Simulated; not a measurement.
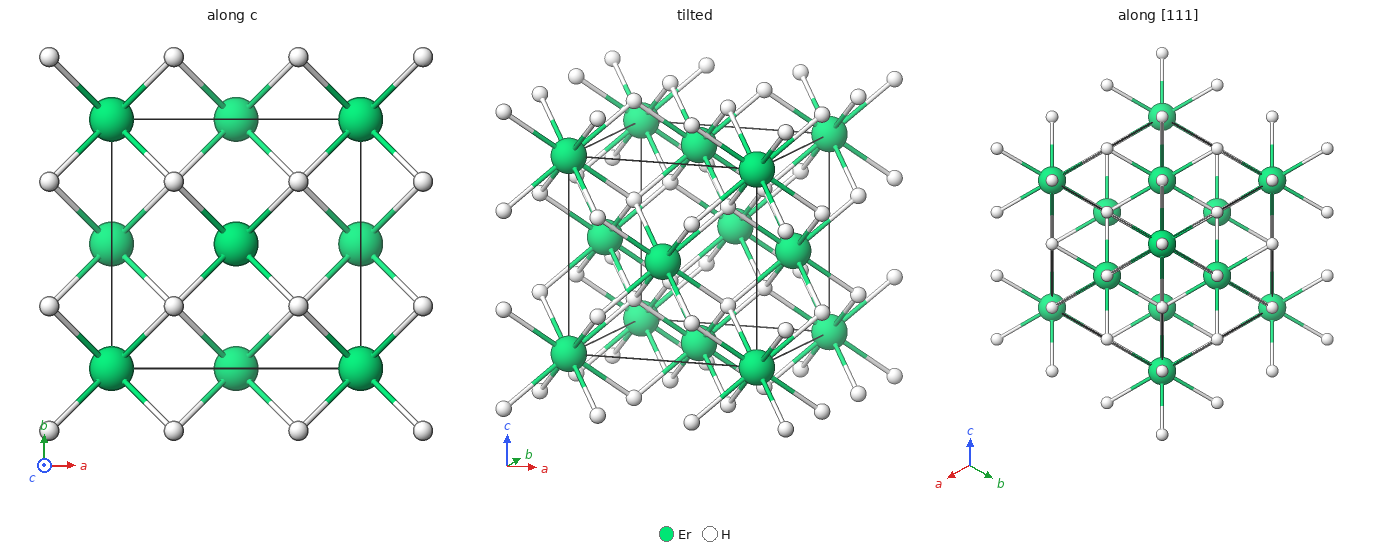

Crystal structure, ball-and-stick style, seen along the c axis, slightly off an axis and along [111]. One conventional unit cell is outlined, and atoms on its boundary appear in each equivalent place. Some atoms of the next cells are drawn as well.

Unit-cell dimensions: a = 5.12 Å, b = 5.12 Å, c = 5.12 Å, α = 90.00°, β = 90.00°, γ = 90.00°.

Pairs joined by sticks: Er–H up to 2.79 Å (cut-off distances).

The composition is ErH₂.

Lattice type?

Face-centred cubic.

Identify the space group.

Fm-3m (No. 225), with Er on 4a and H on 8c.

To which structure type does it belong?

Fluorite (CaF₂ type).

Describe the environment of the Er atoms.

Eight H in a cubic arrangement at about 2.2 Å.

It goes back to a structure type known for this compound. Earlier steps of the study may have refined or changed the cell and positions. It went into a calculation with the program.

The PBE+U single point behind this (6 atoms in its input) took 15 s (wall time) on 2 threads of Arm Neoverse V1, with a peak memory of 0.58 GiB. The host was shared with other jobs. The program was a development build.
